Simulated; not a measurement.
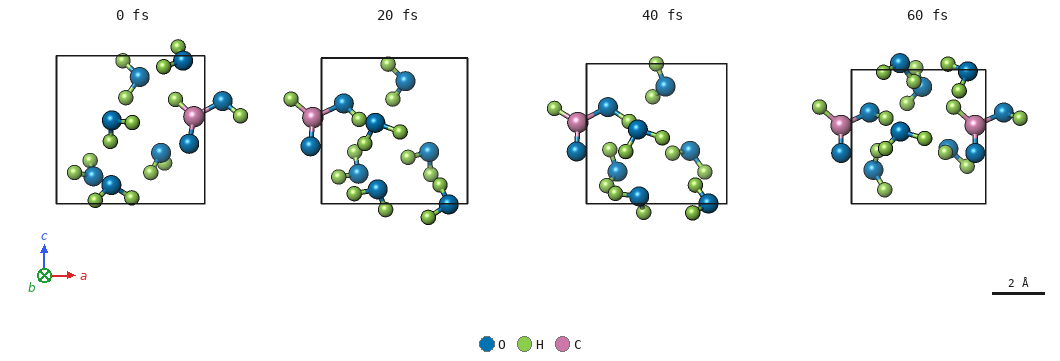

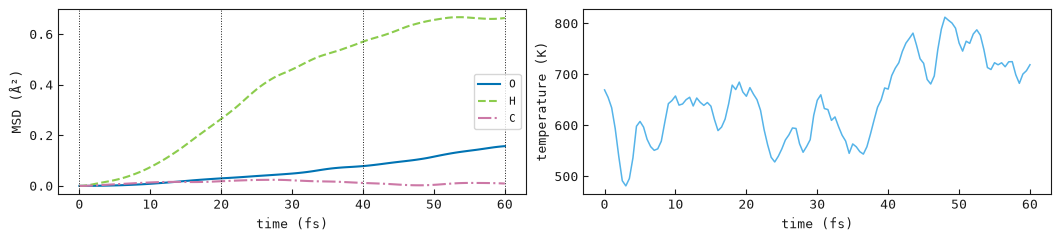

A Born-Oppenheimer molecular dynamics run of a periodic cell with 6 H2O + 1 HCOOH at 1.316 g/cm³, 60 fs long. It starts from the last geometry of an earlier run, with fresh velocities. Frames and the history of the run. Style: ball-and-stick. Shown: the simulation cell, along the b axis. Atoms that leave the cell re-enter on the other side.

Level of theory: DFT r2SCAN-D3(BJ), scalar-relativistic, plane waves, PAW. Settings: plane-wave cutoff 500 eV; k-point mesh 1 × 1 × 1; Fermi-Dirac smearing 0.05 eV; low-accuracy preset; Langevin thermostat and barostat (NPT); set temperature 700 K; time step 0.5 fs; friction 0.005 per fs; target pressure 10 GPa.

Input
```yaml
accuracy: low
crystal:
  lattice:
    - [5.792936, 0.0, 0.0]
    - [0.0, 5.792936, 0.0]
    - [0.0, 0.0, 5.792936]
  atoms:
    - { symbol: O, position: [0.36975506, 0.16557272, 0.55998676] }
    - { symbol: H, position: [0.35932809, 0.25026793, 0.41834348] }
    - { symbol: H, position: [0.50822688, 0.0483738, 0.54555024] }
    - { symbol: O, position: [0.36646103, 0.31588147, 0.12303051] }
    - { symbol: H, position: [0.50454307, 0.37506151, 0.03661467] }
    - { symbol: H, position: [0.25788628, 0.23757947, 0.01993819] }
    - { symbol: O, position: [0.70202812, 0.92424825, 0.34080159] }
    - { symbol: H, position: [0.72610917, 1.07147036, 0.27216602] }
    - { symbol: H, position: [0.63281803, 0.84757192, 0.2074047] }
    - { symbol: O, position: [0.55809953, 0.78376311, 0.8530098] }
    - { symbol: H, position: [0.44457907, 0.84653626, 0.96290837] }
    - { symbol: H, position: [0.46401958, 0.73548912, 0.71347192] }
    - { symbol: O, position: [0.24476892, 0.82872486, 0.18192117] }
    - { symbol: H, position: [0.22284545, 0.96212934, 0.28932502] }
    - { symbol: H, position: [0.1175125, 0.7266945, 0.20759953] }
    - { symbol: O, position: [0.85120327, 0.19736888, 0.96400488] }
    - { symbol: H, position: [0.81747384, 0.33283296, 1.05643772] }
    - { symbol: H, position: [0.7198538, 0.09537554, 0.92262857] }
    - { symbol: O, position: [1.1186073, 0.53009619, 0.69048409] }
    - { symbol: C, position: [0.92397079, 0.50040259, 0.58487916] }
    - { symbol: O, position: [0.89247786, 0.4061818, 0.40218055] }
    - { symbol: H, position: [1.23904649, 0.4612867, 0.59098455] }
    - { symbol: H, position: [0.79982758, 0.58187697, 0.70178331] }
basis:
  ecutwfc: 500.0
kpoints:
  mp_grid: { grid: [1, 1, 1] }
hamiltonian:
  xc: r2scan
  dispersion: d3bj
scf:
  occupations: { method: fermi_dirac, width: 0.05 }
  lower_state_search: "off"
md:
  timestep: 0.5
  n_steps: 120
  ensemble: npt_langevin
  temperature: 700.0
  initial_velocities: maxwell_boltzmann
  seed: 361433
  friction: 0.005
  pressure: 10.0
  fix_cell: [shape]
```

Launched with:
```bash
dft run input.yaml --threads 1 --pin off --max-ram 3072MiB --backend cpu --events-out ev --progress --plain --runs-dir out
```

Q: What happens in this trajectory?

A: The mean temperature in the second half is 693 K (standard deviation 75 K). The potential energy still changes at the end, so equilibrium isn't shown. The potential energy in the second half lies on average 31.0 meV per atom above the first frame. The mean pressure there is 6.8 GPa. The volume ends −25.7 % from the start. Root-mean-square distances from the starting positions over the second half, with the common drift of all atoms taken out: H 0.77 Å, O 0.32 Å, C 0.11 Å. The heavy atoms stay within a fraction of a molecule's size of their starting places, while the hydrogen atoms travel further, as molecules turn; so short a run doesn't tell a liquid from a solid. The conserved quantity stays between −0.076 and 0.54 meV per atom of its start. A straight-line fit has a slope that amounts to +0.25 meV per atom over 60 fs (0.3 % of the mean kinetic energy), and the ripple about it is 1.0 % of the kinetic energy's fluctuation. With a drift under 2 % and a ripple under 7 %, the integration is accurate.

Limits of the set-up: the program's low-accuracy preset was used; the periodic images lie only 5.8 Å apart, so the values are limited by the cell's size.

Cost: the r2SCAN-D3(BJ) dynamics run behind this (23 atoms in its input) took 20 min on one thread of Arm Neoverse V1, with a peak memory of 0.61 GiB. The host was shared, and the program was a development build.
